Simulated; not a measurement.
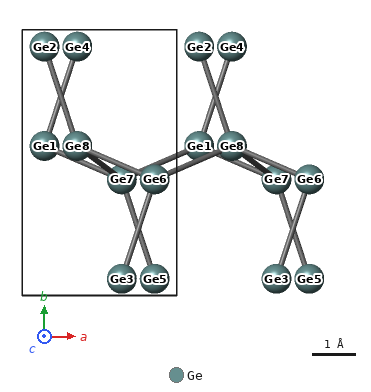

This is the input geometry for a relaxation of solid Ge (a generated structure, set up in Pccn) (coarse preliminary run). The picture is a ball-and-stick view of the cell of the calculation, repeated 2 × 1 × 1 with one cell outlined, seen along the c axis.

All numbers below come from DFT PBE, scalar-relativistic, plane waves, PAW.

The input:
```yaml
crystal:
  lattice:
    - [3.65153847, 0.0, 0.0]
    - [0.0, 6.27190488, 0.0]
    - [0.0, 0.0, 6.61137037]
  atoms:
    - { symbol: Ge, position: [0.14397041, 0.56295585, 0.15908056] }
    - { symbol: Ge, position: [0.14397041, 0.93704415, 0.65908056] }
    - { symbol: Ge, position: [0.64397041, 0.06295585, 0.84091944] }
    - { symbol: Ge, position: [0.35602959, 0.93704415, 0.15908056] }
    - { symbol: Ge, position: [0.85602959, 0.06295585, 0.34091944] }
    - { symbol: Ge, position: [0.85602959, 0.43704415, 0.84091944] }
    - { symbol: Ge, position: [0.64397041, 0.43704415, 0.34091944] }
    - { symbol: Ge, position: [0.35602959, 0.56295585, 0.65908056] }
basis:
  ecutwfc: 420
kpoints:
  mp_grid: { grid: [6, 4, 4] }
hamiltonian:
  xc: pbe
scf:
  occupations: { method: gaussian, width: 0.1 }
  lower_state_search: "off"
output:
  forces: true
  stress: true
  eigenvalues: true
relax:
  adjacent_minimum: "off"
  f_tol: 0.04
  max_steps: 70
  cell: { stress_tol: 0.4 }
```

Run as
```bash
dft run input.yaml --threads 1 --pin off --max-ram 2560MiB --backend cpu --events-out ev --progress --plain --runs-dir out
```

Where does the relaxation end?

Answer. The energy falls by 1.386 eV per cell of the calculation in 4 accepted moves (5 points after the start). Largest force component: 1.1 eV/Å at the start, 0.0088 eV/Å at the end. Pressure: 15.70 GPa at the start and 0.15 GPa at the end. At 1 point the geometry stayed and the basis and grid were re-selected for the new cell (energy shift of 13.8 meV per cell of the calculation at most each time). The largest moves relative to the cell, 0.11 Å, are those of 8 atoms (Ge1, Ge2, Ge3, Ge4 and others). Ge3 goes roughly along [−3 1 0]. The drawn cell changes as follows: a 3.652 → 3.905 Å (+6.9 %), b 6.272 → 6.496 Å (+3.6 %), c 6.611 → 7.042 Å (+6.5 %); the volume changes by +18.0 %. Among the contacts that change: Ge1–Ge7 2.324 → 2.511 Å, Ge1–Ge4 2.471 → 2.585 Å, Ge1–Ge6 2.481 → 2.550 Å. Bond angles that change, for instance: Ge4–Ge1–Ge7 124.7° → 129.6°, Ge6–Ge1–Ge7 131.6° → 127.3°, Ge4–Ge1–Ge7 94.4° → 90.4°. The space group stays Pccn (No. 56).

History of the run:

| step | E − E(0), meV/atom | largest force component, eV/Å | pressure, GPa | volume, Å³/atom | note |
| --- | --- | --- | --- | --- | --- |
| 0 | 0.00 | 1.0846 | 15.70 | 18.927 |  |
| 1 | -150.31 | 0.4033 | 4.13 | 21.112 |  |
| 2 | -163.06 | 0.1554 | -0.36 | 22.462 |  |
| 3 | -171.02 | 0.0434 | -0.16 | 22.378 |  |
| 4 | -171.57 | 0.0085 | -0.01 | 22.329 |  |
| 5 | -173.30 | 0.0088 | 0.15 | 22.329 | same geometry, new basis |

The structure at the end:

```
Ge
1.0
     3.90505    0.00000    0.00000
     0.00000    6.49570    0.00000
     0.00000    0.00000    7.04232
Ge
8
Direct
  0.11603 0.56806 0.15714
  0.11603 0.93194 0.65714
  0.61603 0.06806 0.84286
  0.38397 0.93194 0.15714
  0.88397 0.06806 0.34286
  0.88397 0.43194 0.84286
  0.61603 0.43194 0.34286
  0.38397 0.56806 0.65714
```

After the run, drawn alike:

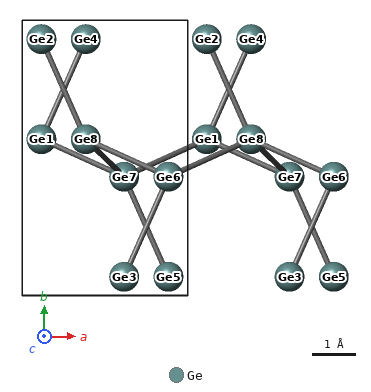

Time and hardware: the PBE cell relaxation behind this (8 atoms in its input) needed 2.3 min of wall time on one thread of Arm Neoverse V2, with a peak memory of 0.59 GiB. The host was shared with other jobs. The program was a development build.
